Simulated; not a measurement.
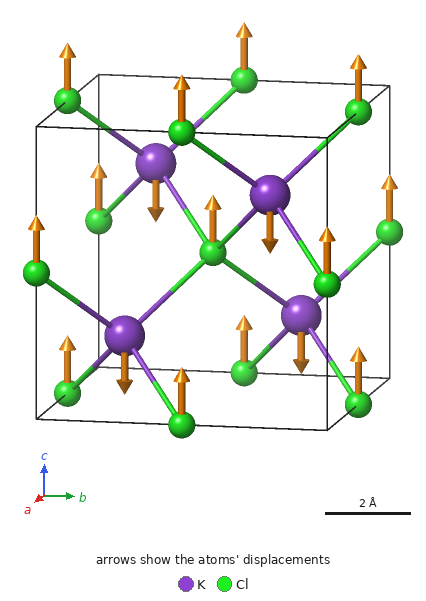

The lowest optical mode of a crystal of KCl (a generated structure), space group F-43m (No. 216), at the zone centre. The orange arrows are the displacements of the atoms (eigenvector over the root of the mass), of arbitrary overall length and sign. A ball-and-stick model of the conventional cell (4 times the calculation's cell), seen slightly off an axis. Lengths and directions refer to the drawn axes.

Computed with DFT PBE, scalar-relativistic, plane waves, PAW. (plane-wave cutoff 420 eV; k-point mesh 6 × 6 × 6; occupations fixed; no spin polarisation)

Frequencies are those without the non-analytic (LO–TO) term.

Is this crystal at a minimum with respect to the drawn distortion?

Answer. Yes: this softest mode has a real frequency, and so have all others here. That speaks for this wave vector alone: the rest of the zone isn't judged here. This is the T₂ mode (triply degenerate; one member of the set is drawn) at 142 cm⁻¹, the only optical level, infrared- and Raman-active by symmetry. The Cl sublattice moves against the K sublattice, along c; the kinetic energy is shared as Cl 52 %, K 48 %. Its infrared intensity is 4.1 (D/Å)²/amu for the set. The value is the transverse one; the longitudinal partner lies at 194 cm⁻¹.

The PBE phonon run behind this took 62 s of wall time on one thread of Arm Neoverse V1, with a peak memory of 0.53 GiB. The command was `dft run input.yaml --threads 1 --pin off --max-ram 2048MiB --backend cpu --events-out ev --progress --plain --runs-dir out`. The host was shared, so the time is rough. The program was a development build.
